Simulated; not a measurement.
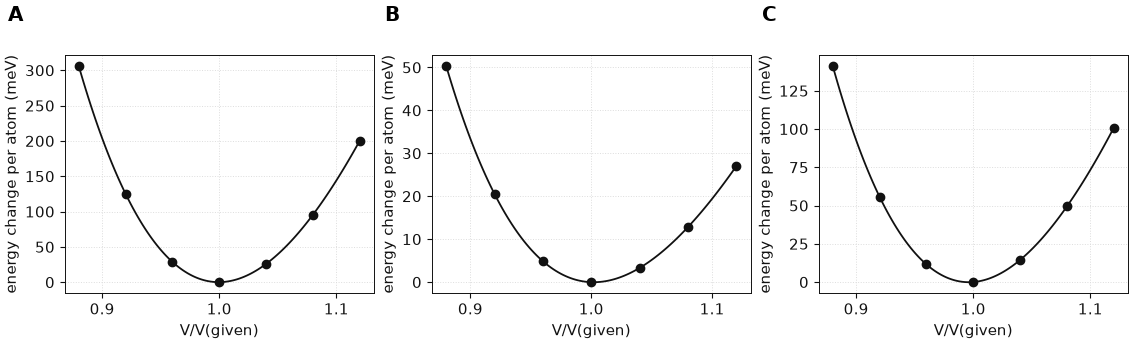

Each panel shows the energy change per atom against V/V(given) for one of these solids: Co, P6_3/mmc (No. 194), 10.4 Å³/atom; In, Fd-3m (No. 227), 38.1 Å³/atom; Re, P6_3/mmc (No. 194), 15.0 Å³/atom.

How it was computed, with an electronic-structure code: plane-wave DFT, scalar-relativistic PAW made under PBE with cores redone for the functional, no dispersion; the given relaxed cell is scaled uniformly, energy at zero smearing counts from the unscaled cell, pressure at the given Fermi-Dirac smearing is positive in compression. Level: PBE, no spin polarisation.

Question: Match the panels to the solids.

Answer: A is Re (energy change per atom from 0 meV to 306 meV, V0 14.95 Å³/atom, B0 364 GPa); B is In (energy change per atom from 0.00 meV to 50.31 meV, V0 38.14 Å³/atom, B0 21.2 GPa); C is Co (energy change per atom from 0 meV to 141 meV, V0 10.33 Å³/atom, B0 254 GPa).

For Co, limits of the calculation: held non-magnetic: a magnetic state may lie lower.

Run times: 21 timed runs behind this (PBE equation of state; inputs of 2 atoms) took 7.6 to 16 s of wall time each (median 11 s), on one thread (processor not recorded). The program was a development build.
